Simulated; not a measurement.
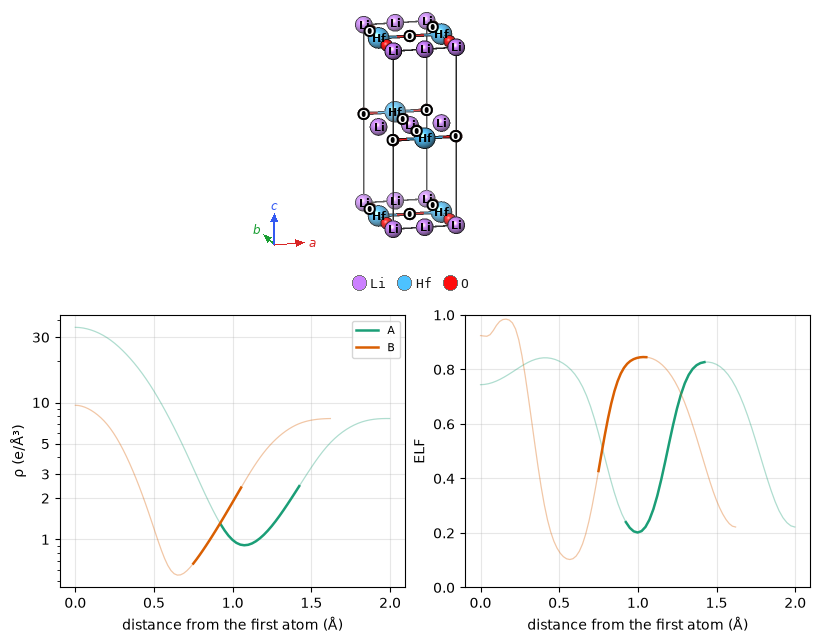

Figure. Li2HfO3. Valence electron density and ELF along straight lines between neighbouring atoms. Thin, pale parts lie inside the atomic spheres. The structure is drawn too.

Space group Immm; a structure generated by program, which may or may not match a known phase.

Computed with DFT PBE, scalar-relativistic, plane waves, PAW.

Core electrons are frozen (PAW), and the valence fields are smoothed inside the atomic spheres.

**Which curve belongs to which contact (Hf–O and Li–O)? The first atom named is at distance zero.**

Curve A: Hf–O (2.00 Å): the density is about 0.99 e/Å³ at the midpoint; the ELF peaks at about 0.85 in the valence shell of O, 0.5 Å from its nucleus, and drops to about 0.20 between the two atoms; no shared electron pair shows on this line. Curve B: Li–O (1.62 Å): the density is about 0.83 e/Å³ at the midpoint; the ELF peaks at about 0.85 in the valence shell of O, 0.6 Å from its nucleus, and falls to about 0.20 next to Li: a closed-shell, largely ionic contact.

Time and hardware: the PBE cell relaxation behind this (6 atoms in its input) took 30 s (wall time) on one thread of Intel Xeon 6975P-C (Granite Rapids), with a peak memory of 0.73 GiB. The host was shared, and the program was a development build.
